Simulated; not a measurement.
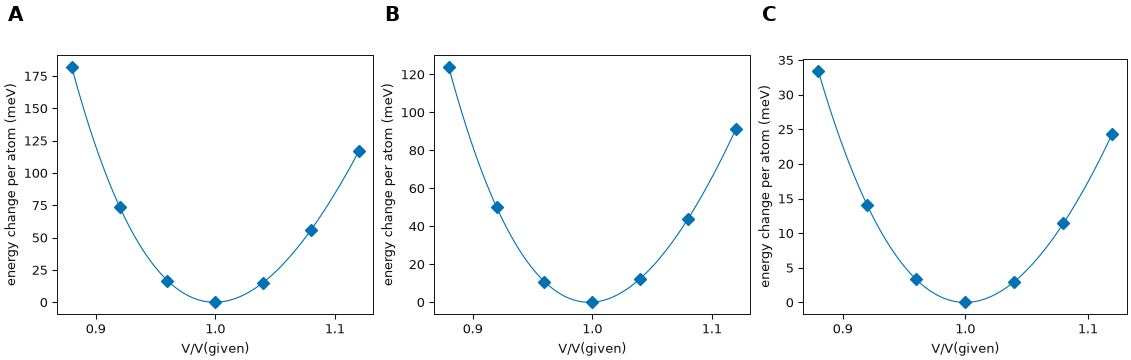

Each panel shows the energy change per atom against V/V(given) for one of these solids: Ru, Fd-3m (No. 227), 20.6 Å³/atom; Sr, P6_3/mmc (No. 194), 57.9 Å³/atom; V, P6_3/mmc (No. 194), 14.1 Å³/atom.

How it was computed, with an electronic-structure code: plane-wave DFT, scalar-relativistic PAW made under PBE with cores redone for the functional, no dispersion; the given relaxed cell is scaled uniformly, energy at zero smearing counts from the unscaled cell, pressure at the given Fermi-Dirac smearing is positive in compression. Level: revPBE, no spin polarisation.

### Which panel belongs to which solid?

A is Ru (energy change per atom from 0 meV to 182 meV, V0 20.54 Å³/atom, B0 156 GPa); B is V (energy change per atom from 0 meV to 124 meV, V0 14.07 Å³/atom, B0 166 GPa); C is Sr (energy change per atom from 0.00 meV to 33.49 meV, V0 57.92 Å³/atom, B0 10.9 GPa).

Timing: 21 timed runs behind this (revPBE equation of state; inputs of 2 atoms) needed 0.81 to 1.9 s of wall time each (median 1.3 s), on 2 threads of Arm Neoverse V1 or Arm Neoverse V2 (where recorded). Some hosts were shared, so the times are rough. The program was a development build.
